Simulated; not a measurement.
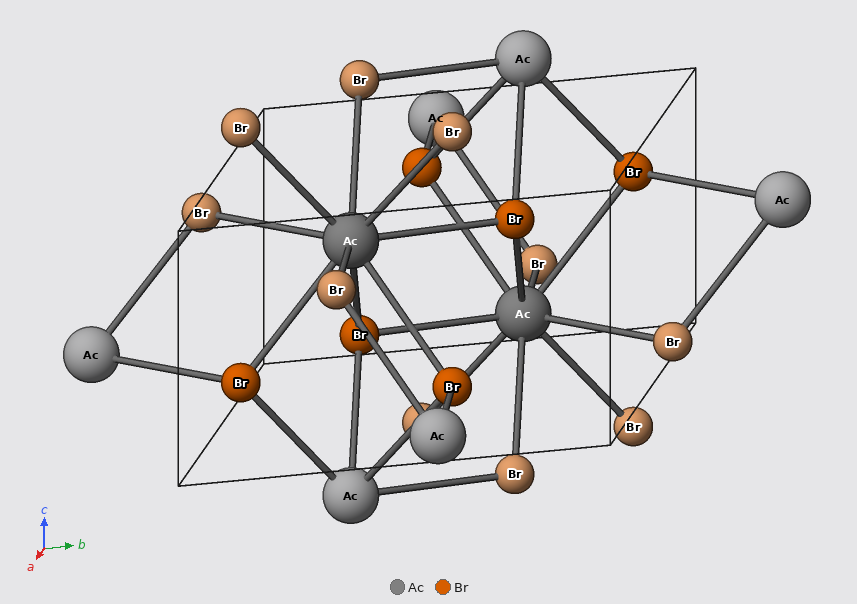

A ball-and-stick rendering, viewed slightly off an axis. The edges of the conventional unit cell are marked. Periodic images bonded to atoms of the box are shown as well, in fainter colours.

AcBr₃, space group P6_3/m (No. 176), a = 8.10 Å, b = 8.10 Å, c = 4.69 Å, α = 90.00°, β = 90.00°, γ = 120.00°.

Run with DFT PBE, scalar-relativistic, plane waves, PAW and these settings: a 600 eV plane-wave basis, a 4×4×6 sampling of the Brillouin zone, Gaussian smearing of 0.05 eV, no spin polarisation.

### Classify it as metallic or gapped, with the value.

An insulator at this level, with a gap of 4.08 eV on the k-mesh (the true edges may lie between mesh points, so the gap can be somewhat smaller).

It goes back to a structure type known for this compound. It was relaxed at fixed volume with the program, DFT PBE, scalar-relativistic, plane waves, PAW.

Time and hardware: a run of the PBE fixed-volume relaxation behind this (8 atoms in its input) took 26 s on 4 threads of Arm Neoverse V2, with a peak memory of 1.4 GiB. The host was shared, so the time is rough. The program was a development build.
